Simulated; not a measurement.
System: Au.

How it was computed, with an electronic-structure code: a formula put on the sites of a structure type, uncorrected energy per atom over the elements' standard states (H N O F Cl as gases), plane-wave PAW DFT, cell and atoms relaxed at 0 K and 0 GPa, spin start parallel or as listed, metals to 4 meV/atom. Level: r2SCAN, no spin polarisation.

```tsv
setting	value
wave cutoff	500 eV
```

The names give the starting types; a cell can relax into another structure.

What does the calculation give for the energy above the element's standard state of each starting structure type? The cases: trigonal selenium type; diamond type; samarium (9R).

The lowest is samarium (9R), at 0.008 eV/atom; the next, trigonal selenium type, is 0.012 eV/atom higher. In rising order: samarium (9R) (0.008), trigonal selenium type (0.020), diamond type (0.799), in eV/atom. The volume per atom, in Å³, is 17.59 for trigonal selenium type, 28.03 for diamond type and 17.57 for samarium (9R). The final space group number is 229 for trigonal selenium type, 227 for diamond type and 166 for samarium (9R).

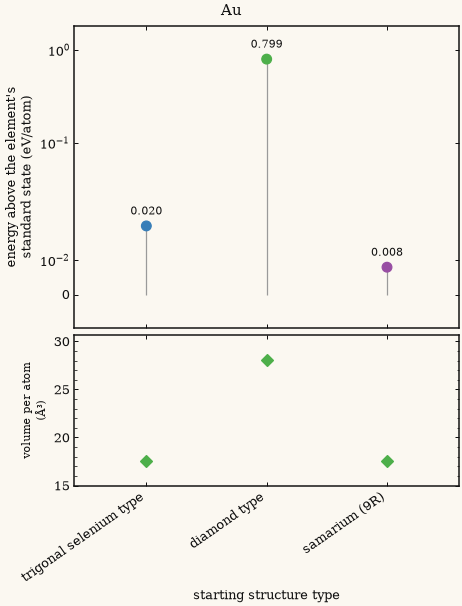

The energy axis is linear near zero and logarithmic beyond.

Cost: 3 timed runs behind this (r2SCAN cell relaxation) took 37 to 72 s of wall time each, on 1 to 4 threads (processor not recorded). The program was a development build.
